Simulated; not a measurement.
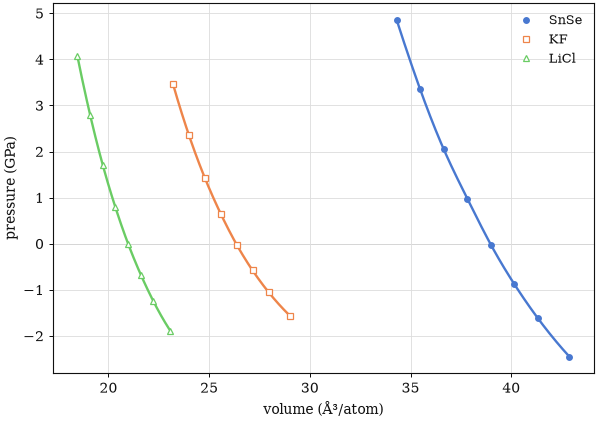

The figure shows the pressure against volume, with one curve for each compound, for KF, LiCl and SnSe (all in space group F-43m (No. 216)).

How it was computed, with an electronic-structure code: third-order Birch-Murnaghan fit to density functional energies at scaled volumes of the given relaxed cell, shape and atoms relaxed at each volume (as far as symmetry leaves them free); energies count from the fitted minimum; plane waves with PAW datasets, Γ-centred k mesh. Level: PBE, no spin polarisation.

- wave cutoff: 420 eV
- occupations: Gaussian

Settings that differ: SnSe: k mesh 10×10×10, smearing width 0.01 eV; KF: k mesh 8×8×8, smearing width 0.02 eV; LiCl: k mesh 8×8×8, smearing width 0.02 eV.

Order the curves by fitted equilibrium volume, smallest first.

LiCl 20.98, KF 26.34, SnSe 38.96 Å³/atom.

Order the curves by fitted bulk modulus, smallest first.

KF 20.3, LiCl 24.3, SnSe 30.4 GPa.

Caveats: a crossing between the sampled k points may be missed (SnSe); narrow smearing for a metal (SnSe).

Cost: 24 of the runs behind this (inputs of 2 atoms) took 1.3 to 17 s of wall time each (median 5 s), on one thread of AMD EPYC 7R13 (Zen 3) or Arm Neoverse V1. The hosts were shared with other jobs. The program was a development build.
